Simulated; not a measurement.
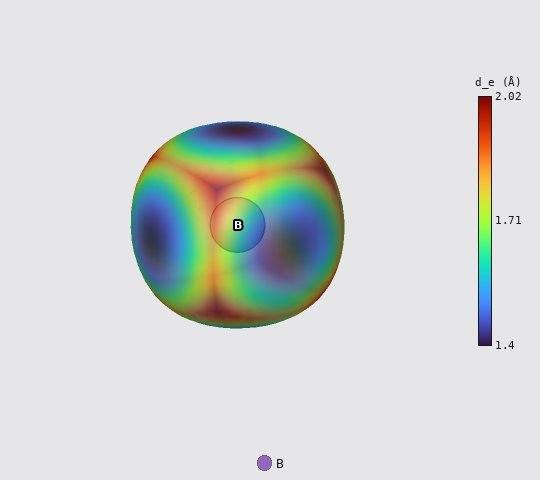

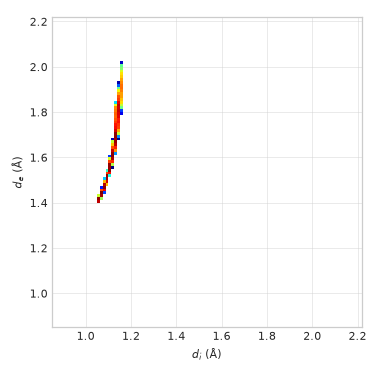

Hirshfeld surface computed for one B atom in ZrB (Fm-3m, No. 225), coloured by d_e. The second picture is its fingerprint plot, coloured by area on a logarithmic scale (blue little, red much).

The surface is where the fragment's share of the procrystal density (the sum of the densities of spherically averaged neutral Hartree-Fock atoms) equals one half. d_i and d_e are the distances from the surface to the nearest nucleus inside and outside. From Rb on the atoms have core potentials, so only their outer electrons count.

Origin of the cell: the end point of a relaxation with DFT, PAW plane waves, r2scan; the starting structure was generated, so it need not be a known form of this composition.

```
Zr B
1.0
     4.91196    0.00000    0.00000
     0.00000    4.91196    0.00000
     0.00000    0.00000    4.91196
Zr B
4 4
Direct
  0.00000 0.00000 0.00000
  0.00000 0.50000 0.50000
  0.50000 0.00000 0.50000
  0.50000 0.50000 0.00000
  0.50000 0.00000 0.00000
  0.50000 0.50000 0.50000
  0.00000 0.00000 0.50000
  0.00000 0.50000 0.00000
```

**What is the shortest distance from the fragment to an atom outside it?**

B–Zr, 2.46 Å.

**How is the surface shared among contacts (nearest atom inside ··· nearest atom outside)?**

B···Zr 100 %. The surface faces 6 neighbours with more than 2 % of its area each: 6 Zr.

**Give the size and shape of the surface.**

It encloses about 5.9 Å³, has an area of about 16 Å² and a globularity of 1.00 (1 for a sphere).

**Where does the fingerprint reach closest to the origin?**

The smallest d_i + d_e is about 2.5 Å, which belongs to the shortest contact, B···Zr at 2.46 Å; d_e runs from 1.40 to 2.02 Å.

The run behind this (2 atoms in its input) needed 15 s (wall time) on 2 threads of Arm Neoverse V1. Command: `dft run input.yaml --threads 2 --pin off --max-ram 3584MiB --backend cpu --events-out ev --progress --plain --runs-dir out`. The host was shared, and the program was a development build.
